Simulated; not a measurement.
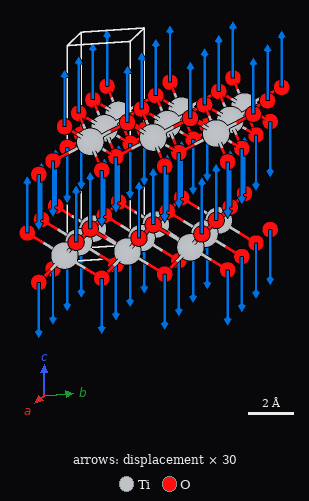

This is a relaxation of crystalline TiO2 (built on the SnS2-186 type type). The starting structure is drawn; blue arrows show the displacements (the part carried along by the change of the cell is left out), magnified 30 times.

The picture is a ball-and-stick view of the cell of the calculation, repeated 3 × 3 × 1 with one cell outlined, seen slightly off an axis.

The calculation used DFT, r2SCAN+rVV10, plane waves, PAW.

Input
```yaml
crystal:
  lattice:
    - [2.95910126, 0.0, 0.0]
    - [-1.47955063, 2.5626568635, 0.0]
    - [0.0, 0.0, 9.896642684]
  atoms:
    - { symbol: Ti, position: [0.3333333333, 0.6666666667, 0.6249592264] }
    - { symbol: Ti, position: [0.6666666667, 0.3333333333, 0.1249592264] }
    - { symbol: O, position: [0.6666666667, 0.3333333333, 0.7219917369] }
    - { symbol: O, position: [0.3333333333, 0.6666666667, 0.2219917369] }
    - { symbol: O, position: [0.0, 0.0, 0.0280510367] }
    - { symbol: O, position: [0.0, 0.0, 0.5280510367] }
kpoints:
  mp_grid: { grid: [12, 12, 2] }
hamiltonian:
  xc: r2scan
  dispersion: rvv10
scf:
  occupations: { method: fermi_dirac, width: 0.03 }
relax:
  f_tol: 0.01
  cell: {}
  max_steps: 120
```

Launched with:
```bash
dft run input.yaml --threads 2 --pin off --max-ram 2211MiB --backend cpu --events-out ev --progress --plain --runs-dir out
```

> What happened in the run?

The largest moves relative to the cell, 0.089 Å, are those of O3 and O4. O3 goes along +c. By element the largest moves are O 0.089 Å, Ti 0.001 Å. The volume changes by −9.1 %, with a = b 2.959 → 2.972 Å (+0.4 %), c 9.897 → 8.920 Å (−9.9 %). Some distances before and after: Ti1–Ti1 2.959 → 2.972 Å, Ti1–O3 1.960 → 1.964 Å. The space group stays P6_3mc (No. 186). Over 4 accepted moves (6 points after the start) the energy falls by 10.7 meV per atom. Largest force component: 0.062 eV/Å at the start, 0.0087 eV/Å at the end. The pressure goes from 0.49 to 0.01 GPa. The line search rejected the trial step at point 3 of the run, counted from 0. At 1 point the geometry stayed and the basis and grid were re-selected for the new cell (energy shift of 0.8 meV per atom at most each time). Cost: 69 s on 2 threads of Intel(R) Xeon(R) Platinum 8488C (Sapphire Rapids) (shared host), peak memory 0.66 GiB.
